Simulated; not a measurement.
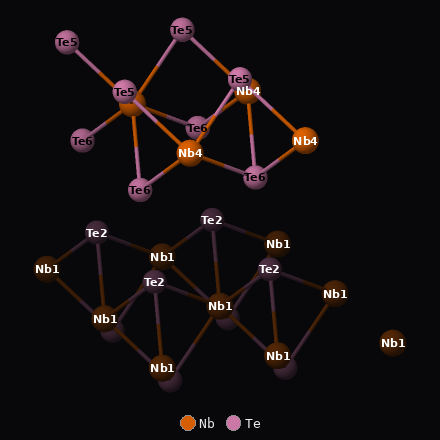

The system is a bilayer of two NbTe₂ sheets of the 1H type, the upper one turned by 180 degrees about the normal (6 atoms in the cell); the picture shows the structure at the first grid point; the lower layer is drawn fainter. The upper layer of a bilayer is slid over the lower one; relaxed at each slide: nothing; the origin of the map has Te6 above Te2; the distance between the facing planes is held at 3.48 Å. Places are given modulo a cell vector. The map is drawn in real space over the plane of the slide. The scan uses a 6 × 6 grid; 10 points were computed and 26 follow by symmetry. Energies are in mJ/m², from the lowest grid point. At a held distance the lowest stacking need not be the one that binds best once the distance relaxes. The calculation used an electronic-structure code, DFT PBE+D3(BJ), scalar-relativistic, plane waves, PAW. Settings: cutoff 420 eV, k-mesh 9×9×1, gaussian smearing 0.1 eV, no spin polarisation.

Its coordinates:

```
CELL_PARAMETERS angstrom
3.63003 0.00000 0.00000
-1.81501 3.14369 0.00000
0.00000 0.00000 24.92852
ATOMIC_POSITIONS crystal
Nb 0.00000 0.00000 0.25501
Te 0.33333 0.66667 0.32951
Te 0.33333 0.66667 0.18052
Nb 0.66667 0.33334 0.54361
Te 0.33333 0.66667 0.61811
Te 0.33333 0.66667 0.46911
```

Range: slide of the upper layer along the first cell vector from 0.000 to 0.833; slide of the upper layer along the second cell vector from 0.000 to 0.833.

### What will the energy surface look like?

The lowest grid point is at (2/6, 4/6) of the cell vectors. There is a further well near (4/6, 2/6) of the cell vectors (13 mJ/m² above the lowest at that grid point). The highest grid point, (0/6, 0/6) of the cell vectors, lies 198 mJ/m² above the lowest. On the interpolated surface the easiest way out of the lowest well to the well at (4/6, 2/6) of the cell vectors passes a barrier of about 25 mJ/m². Facing atoms of the upper layer at the lowest point: Te above a hollow, the Nb behind them above Nb; at the highest: Te above Te.

```tsv
second ↓, first →	0/6	1/6	2/6	3/6	4/6	5/6
5/6	150	81	20	20	81	150
4/6	64	20	0	20	64	88
3/6	24	20	20	24	29	29
2/6	64	81	64	29	13	29
1/6	150	150	88	29	29	88
0/6	198	150	64	24	64	150
```

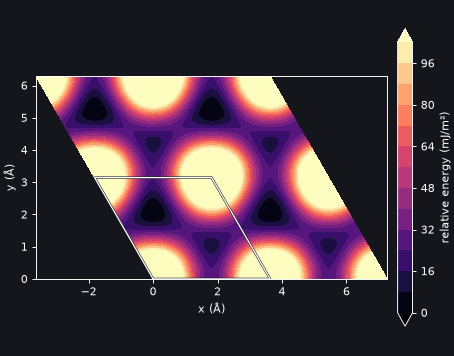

In the figure: filled contours, the outline of one cell of the 2 × 2 shown, one colour for all values above the top of the scale. Between grid points the surface is interpolated.

Each point was launched as `dft run input.yaml --threads 1 --pin off --max-ram 3072MiB --backend cpu --events-out ev --progress --plain --runs-dir out`. Time for the 10 points that were run: 2.8 min on 1 thread of Intel(R) Xeon(R) 6975P-C (Granite Rapids), on a shared host.
